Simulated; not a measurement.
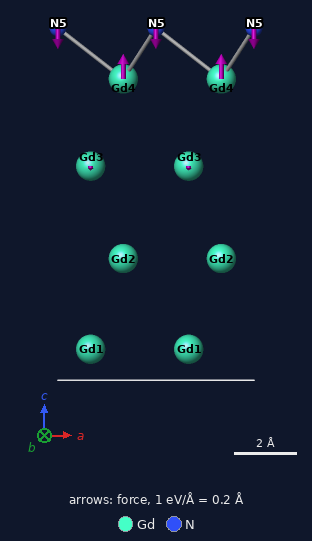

Starting geometry of a slab of composition Gd₄N (cut from the P6_3/mmc phase) with the computed forces as purple arrows. Style: ball-and-stick. Shown: the 2 × 2 repeat of the cell, outlined in the plane, without the vacuum, along the b axis.

The slab is the (0 0 1) face of Gd with N on it. 2 atoms are held fixed.

Method: DFT PBE+U, scalar-relativistic, plane waves, PAW.

Input file:
```yaml
crystal:
  lattice:
    - [3.6515676488, 0.0, 0.0]
    - [-1.8257838244, 3.1623503475, 0.0]
    - [0.0, 0.0, 27.7792696265]
  atoms:
    - { symbol: Gd, position: [0.3333333333, 0.6666666667, 0.3059835666], spin: 8.4 }
    - { symbol: Gd, position: [0.6666666667, 0.3333333333, 0.4113291444], spin: 8.23 }
    - { symbol: Gd, position: [0.3333333333, 0.6666666667, 0.5186165758], spin: 8.2 }
    - { symbol: Gd, position: [0.6666666667, 0.3333333333, 0.6199298729], spin: 8.34 }
    - { symbol: "N", position: [0.0, 0.0, 0.6789667022], spin: 3.0 }
basis:
  ecutwfc: 420
kpoints:
  mp_grid: { grid: [9, 9, 1] }
hamiltonian:
  xc: pbe
  hubbard: { sites: [{ species: Gd, l: f, u_eff: 6.0 }] }
scf:
  occupations: { method: gaussian, width: 0.1 }
  lower_state_search: "off"
output:
  forces: true
  eigenvalues: true
  populations: true
  write_density: true
  write_potential: true
  elf: true
  volumetric_format: npy
magnetization:
  spin_polarized: true
relax:
  adjacent_minimum: "off"
  f_tol: 0.03
  max_steps: 70
  constraints: [{ sites: [0, 1] }]
efield:
  axis: 3
  dipole_correction: true
  ramp_width: 0.04
```

Run as
```bash
dft run input.yaml --threads 4 --pin off --max-ram 10240MiB --backend cpu --events-out ev --progress --plain --runs-dir out
```

> Is this structure relaxed? If not, where do the atoms go?

It isn't relaxed: the largest force vector, on Gd4, is 4.07 eV/Å. The atoms end up moving mostly along the starting forces (cosine between the two patterns 0.97). N5 moves most: 0.69 Å along the normal (−c). Largest moves by element: N 0.69 Å, Gd 0.48 Å. The cell stays as it was. Among the contacts that change: Gd4–N5 2.671 → 2.159 Å, Gd3–Gd4 3.516 → 4.001 Å, Gd2–Gd3 3.651 → 3.568 Å. Bond angles that change, for instance: N5–Gd4–N5 86.2° → 115.5°, Gd4–N5–Gd4 86.2° → 115.5°. The energy falls by 3.282 eV per cell of the calculation in 5 geometry steps. The largest force component left free by the constraints goes from 4.1 to 0.0038 eV/Å.

Limits of the set-up: the periodic images lie only 3.7 Å apart, so the values are limited by the cell's size.

The PBE+U relaxation behind this (5 atoms in its input) took 2.7 min (wall time) on 4 threads of Arm Neoverse V2, with a peak memory of 1.1 GiB. The host was shared, and the program was a development build.
